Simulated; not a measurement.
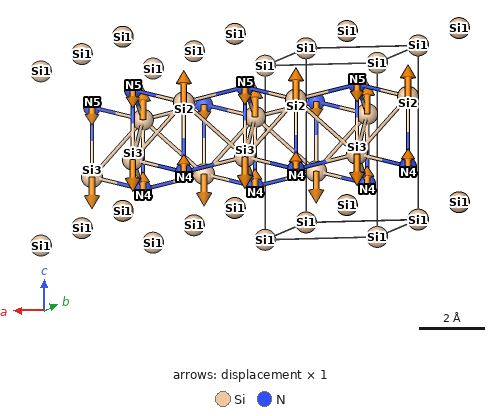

A relaxation of a crystal of Si3N2 (built on the A-type sesquioxide_164 type) (coarse preliminary run). The starting structure is drawn; orange arrows show the displacements (the part carried along by the change of the cell is left out), at their true length.

The picture is a ball-and-stick view of the cell of the calculation, repeated 3 × 2 × 1 with one cell outlined, seen from a free direction.

Case: anti-A-type sesquioxide type (P-3m1, No. 164).

Level of theory: DFT PBE, scalar-relativistic, plane waves, PAW. Settings: plane-wave cutoff 420 eV; k-point mesh 6 × 6 × 4; occupations gaussian; smearing width 0.1 eV; no spin polarisation; cell and atoms relaxed; force threshold 0.04 eV/Å; at most 70 steps.

Which element moves most?

Silicon: up to 1.02 Å, against 0.58 Å for nitrogen.

What happened in the run?

The largest moves relative to the cell, 1.02 Å, are those of Si2 and Si3. Si2 goes along +c. Largest moves by element: Si 1.02 Å, N 0.58 Å. Cell: a = b 3.494 → 2.863 Å (−18.1 %), c 5.436 → 9.043 Å (+66.4 %). Volume +11.7 %. Among the contacts that change: Si2–Si3 2.560 → 4.947 Å, Si2–N4 2.174 → 4.062 Å, Si1–N4 2.417 → 3.244 Å, Si1–Si1 3.494 → 2.863 Å. Near contacts open: Si2–N4 (2.17 → 4.06 Å), Si2–Si3 (2.56 → 4.95 Å), Si3–N5 (2.17 → 4.06 Å). Among the angles between lasting bonds that change: Si3–N4–Si3 112.3° → 109.0°, N4–Si3–N4 112.3° → 109.0°. The space group stays P-3m1 (No. 164). The energy falls by 1525 meV per atom in 23 accepted moves (28 points after the start). Largest force component: 0.99 eV/Å at the start, 0.013 eV/Å at the end. The pressure goes from 11.91 to 0.04 GPa. The line search rejected the trial steps at points 12, 15 of the run, counted from 0. At 3 points the geometry stayed and the basis and grid were re-selected for the new cell (energy shift of 108 meV per atom at most each time). The run took 46 s on 1 thread of Intel(R) Xeon(R) Platinum 8375C CPU @ 2.90GHz (Ice Lake) (shared host), peak memory 0.38 GiB.
